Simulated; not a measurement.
System: KCl, space group F-43m (No. 216) (cell built by us, not taken from a database).

Structure:
```
CELL_PARAMETERS angstrom
0.00000 3.53491 3.53491
3.53491 0.00000 3.53491
3.53491 3.53491 0.00000
ATOMIC_POSITIONS crystal
K 0.25000 0.25000 0.25000
Cl 0.50000 0.50000 0.50000
```

How it was computed, with an electronic-structure code: proper piezoelectric stress tensor of an insulator from Berry phases at small strains, Voigt columns xx yy zz yz xz xy, Cartesian axes of the cell vectors; plane waves with PAW datasets, Γ-centred k mesh. Level: PBE, no spin polarisation.

- wave cutoff: 420 eV
- k mesh: 6×6×6
- occupations: fixed
- pressure: 0 GPa
- ions: relaxed
- strain amplitude: 0.002

Describe the result: the piezoelectric tensor e in Voigt notation.

The largest components, equal in size at 0.198 C/m², are e14, e25 and e36. Three components exceed 1 % of the largest: e14 = 0.198, e25 = 0.198, e36 = 0.198 C/m².

```csv
,xx,yy,zz,yz,xz,xy
x,0.000,0.000,0.000,0.198,0.000,0.000
y,0.000,0.000,0.000,0.000,0.198,0.000
z,0.000,0.000,0.000,0.000,0.000,0.198
```

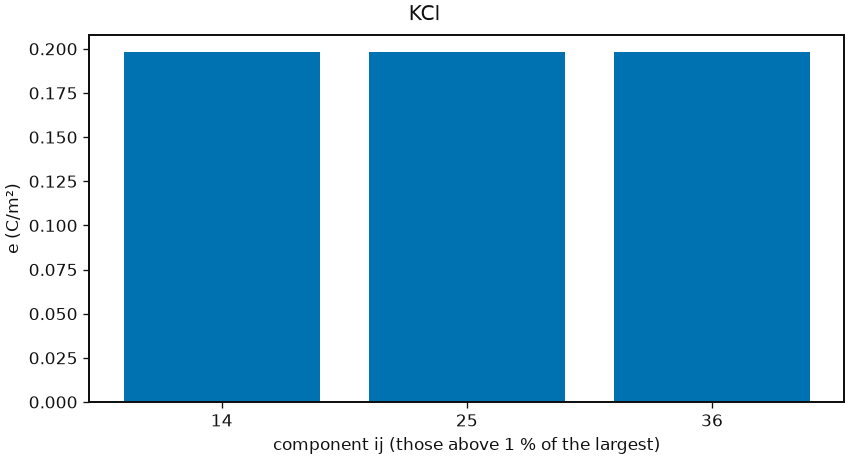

Cost: the PBE elastic-constant run behind this (2 atoms in its input) took 76 s of wall time on one thread of Arm Neoverse V1, with a peak memory of 0.41 GiB. The command was `dft run input.yaml --threads 1 --pin off --max-ram 2048MiB --backend cpu --events-out ev --progress --plain --runs-dir out`. The host was shared, so the time is rough. The program was a development build.
